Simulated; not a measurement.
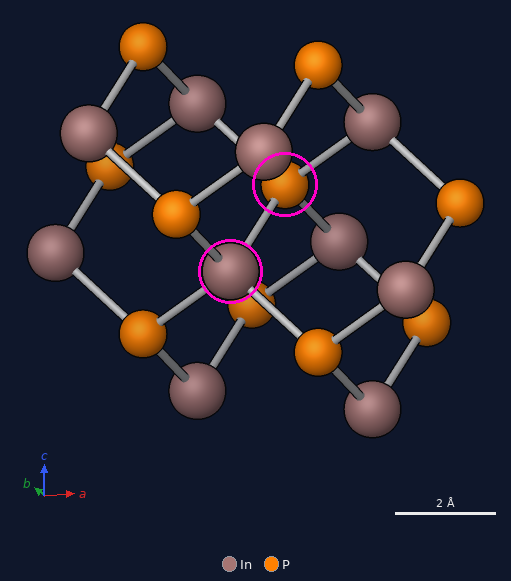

Perfect InP. Style: ball-and-stick. Shown: the atoms within 5.1 Å of one point, slightly off an axis.

Method: DFT, PBEsol, PAW, plane waves. Settings: plane-wave cutoff 420 eV; k-point mesh 1 × 1 × 1; mesh shifted by (0.25, 0.25, 0.25); no spin polarisation. Fermi-Dirac smearing of 0.01 eV. The axes drawn are those of the host's conventional cell.

A phosphorus atom is replaced by indium and an indium atom is replaced by phosphorus, the two sites 2.5 Å apart at the ringed places, in charge state 0. The supercell has 64 sites, and the atoms are relaxed at the host's cell.

Predict the relaxed surroundings of the defect.

In the host the P atom has 4 In at 2.55 Å; the In atom ends with 1 P at 2.50 Å, 3 In at 2.67 to 2.68 Å. In the host the In atom has 4 P at 2.55 Å; the P atom ends with 3 P at 2.27 to 2.28 Å, 1 In at 2.50 Å. Of the host's atoms, a phosphorus atom moves furthest from its site, by 0.26 Å. The In atom itself moves about 0.11 Å from where it was put, the exact value depending on how a shift of the host is counted. The P atom itself moves about 0.06 Å from where it was put, the exact value depending on how a shift of the host is counted.

The relaxed defect, seen from the same direction:

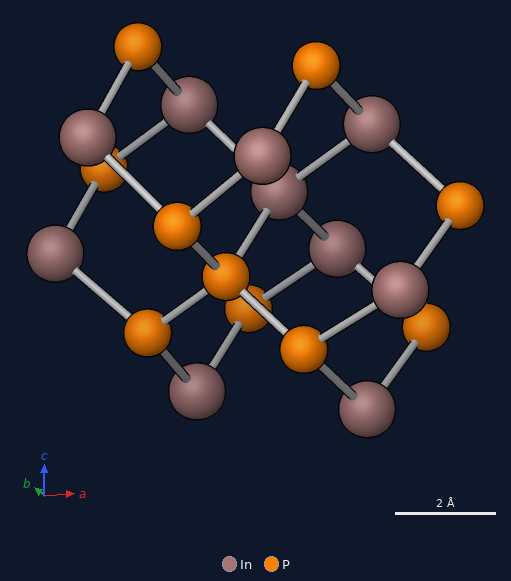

Time and hardware: the PBEsol relaxation behind this (64 atoms in its input) took 6.4 s of wall time on one NVIDIA GB200 GPU, with 8 threads of Arm Neoverse V2. The command was `dft run in.yaml --threads 8 --pin off --max-ram 118750MiB --runs-dir r --events-out ev --progress --plain --backend cuda --devices 0, --max-vram 170GiB`. The machine was shared, and the program was a development build.
